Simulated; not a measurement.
## Electronic structure of CaCrO4 in real space

```xyz
24
Lattice="7.5224 0.0000 0.0000 0.0000 7.5224 0.0000 0.0000 0.0000 6.3508" Properties=species:S:1:pos:R:3 pbc="T T T"
Ca    0.0000    3.7612    1.5877
Ca    3.7612    0.0000    4.7631
Ca    0.0000    0.0000    0.0000
Ca    3.7612    3.7612    3.1754
Cr    0.0000    0.0000    3.1754
Cr    3.7612    3.7612    0.0000
Cr    3.7612    0.0000    1.5877
Cr    0.0000    3.7612    4.7631
O     0.0000    6.2069    2.1638
O     3.7612    2.4458    5.3392
O     5.0766    0.0000    0.5761
O     1.3154    3.7612    3.7515
O     0.0000    1.3154    2.1638
O     3.7612    5.0766    5.3392
O     2.4458    0.0000    0.5761
O     6.2069    3.7612    3.7515
O     3.7612    1.3154    2.5992
O     0.0000    5.0766    5.7746
O     1.3154    0.0000    4.1869
O     5.0766    3.7612    1.0115
O     0.0000    2.4458    5.7746
O     3.7612    6.2069    2.5992
O     2.4458    3.7612    1.0115
O     6.2069    0.0000    4.1869
```

Space group I4₁/amd; a generated structure, not necessarily the stable one; changed on purpose from its base cell (volume × 1.06, shape and atoms relaxed); computed pressure about −3 GPa in this cell; computed without spin polarisation.

Theory: DFT PBE, scalar-relativistic, plane waves, PAW.

In a PAW calculation such maps are meaningful between the atoms, not at the nuclei.

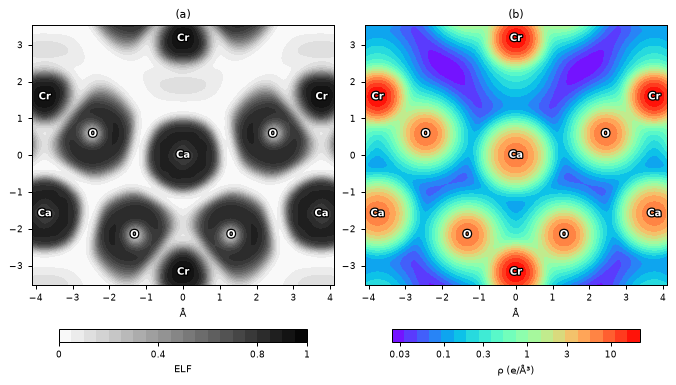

Figure 1. (a) ELF; (b) valence electron density on the (100) plane of the conventional cell.

Q: Read the bonding off the picture.

A: The section cuts through Ca, Cr and O sites. Cr–O (1.66 Å): ρ at the midpoint is about 1.6 e/Å³; the ELF peaks at about 0.75 in the valence shell of O, 0.5 Å from its nucleus, and is about 0.35 at the midpoint. Ca–O (2.51 Å): ρ at the midpoint is about 0.17 e/Å³; the ELF is about 0.05 at the midpoint (a largely ionic contact). Between the atoms the lowest density in this plane is 0.02 e/Å³. The features right at Ca and Cr lie inside the PAW spheres, where the map follows smoothed inner orbitals and isn't to be read closely.

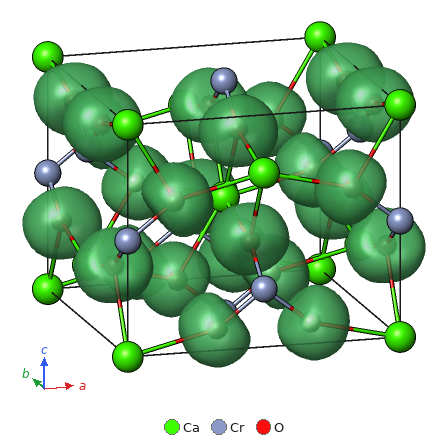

Figure 2. Isosurface of the ELF at 0.6 (green), seen slightly off an axis. Only the valence region is drawn (cores and ρ < 0.01 e/Å³ removed). Sticks mark near contacts.

Q: Where are the electrons localised?

A: The ELF exceeds this value in 16 regions wrapped around O (the valence shell of each), counted in one cell of 24 atoms. Any copies at cell faces, edges or corners count once.

Q: Does the calculation give a band gap?

A: It is gapped, with a Kohn–Sham gap of 2.3 eV on the k-point mesh (the band edges may lie off the mesh, which would make the gap smaller).

Cost: the PBE fixed-volume relaxation behind this (12 atoms in its input) took 97 s (wall time) on one thread of Arm Neoverse V1, with a peak memory of 0.58 GiB. Launch command: `dft run input.yaml --threads 1 --pin off --max-ram 2560MiB --backend cpu --events-out ev --progress --plain --runs-dir out`. The host was shared, so the time is rough. The program was a development build.
